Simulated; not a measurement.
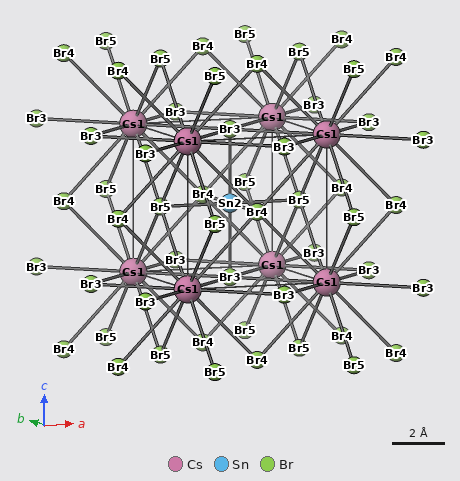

Reference structure: crystalline CsSnBr3 (built on the cubic perovskite type) at its r2SCAN-relaxed geometry. The picture is a ball-and-stick view of the cell of the calculation, seen slightly off an axis.

Computed with DFT, HSE06, plane waves, PAW. Set-up: plane-wave cutoff 420 eV; k-point mesh 4 × 4 × 4; occupations fixed; no spin polarisation.

Now this is done to it. The cell is strained by +0.7 % along c and −2.0 % across it (volume −3.3 %). The atoms and the free axis were relaxed with r2SCAN under that strain, and this is a single point on that geometry.

The input:
```yaml
crystal:
  lattice:
    - [5.724325764, 0.0, 0.0]
    - [0.0, 5.724325764, 0.0]
    - [0.0, 0.0, 5.8793987801]
  atoms:
    - { symbol: Cs, position: [0.0, 0.0, 0.0] }
    - { symbol: Sn, position: [0.5, 0.5, 0.5] }
    - { symbol: Br, position: [0.5, 0.5, 0.0] }
    - { symbol: Br, position: [0.5, 0.0, 0.5] }
    - { symbol: Br, position: [0.0, 0.5, 0.5] }
kpoints:
  mp_grid: { grid: [4, 4, 4] }
  band_path:
    path: [[0.0, 0.0, 0.0], [0.0, 0.5, 0.0], [0.5, 0.5, 0.0], [0.5, 0.5, 0.5]]
    npoints: 1
hamiltonian:
  xc: hse06
scf:
  occupations: { method: fixed }
  n_extra_bands: 5
output:
  forces: true
  stress: true
  eigenvalues: true
```

What does the calculation give for the changed structure?

Near-neighbour distances before and after: Br–Cs 4.130 → 4.048 to 4.103 Å, Br–Sn 2.921 → 2.862 to 2.940 Å. The space group (tolerance 0.01 Å) goes from Pm-3m (No. 221) to P4/mmm (No. 123). The energy rises by 8.8 meV per atom. Pressure: 0.3 GPa before, 1.2 GPa after. The principal stresses (compression positive) are 0.4 GPa along c and 1.6 GPa across it. All forces vanish by symmetry. The band gap goes from 0.94 to 0.60 eV.

The changed structure in the same view:

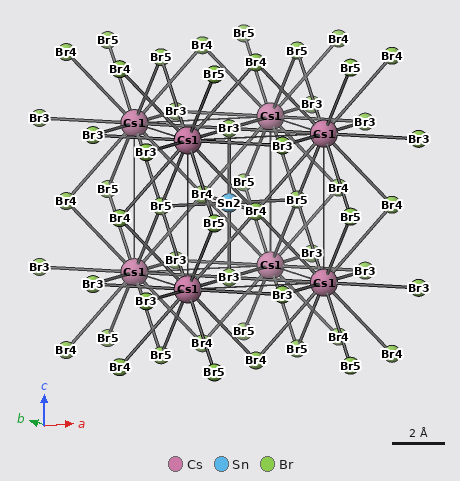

Timing: of two timed runs behind this (HSE06 single point; inputs of 5 atoms), the shorter needed 8.8 min of wall time and the longer 11 min, on 2 threads (processor not recorded). The program was a development build.
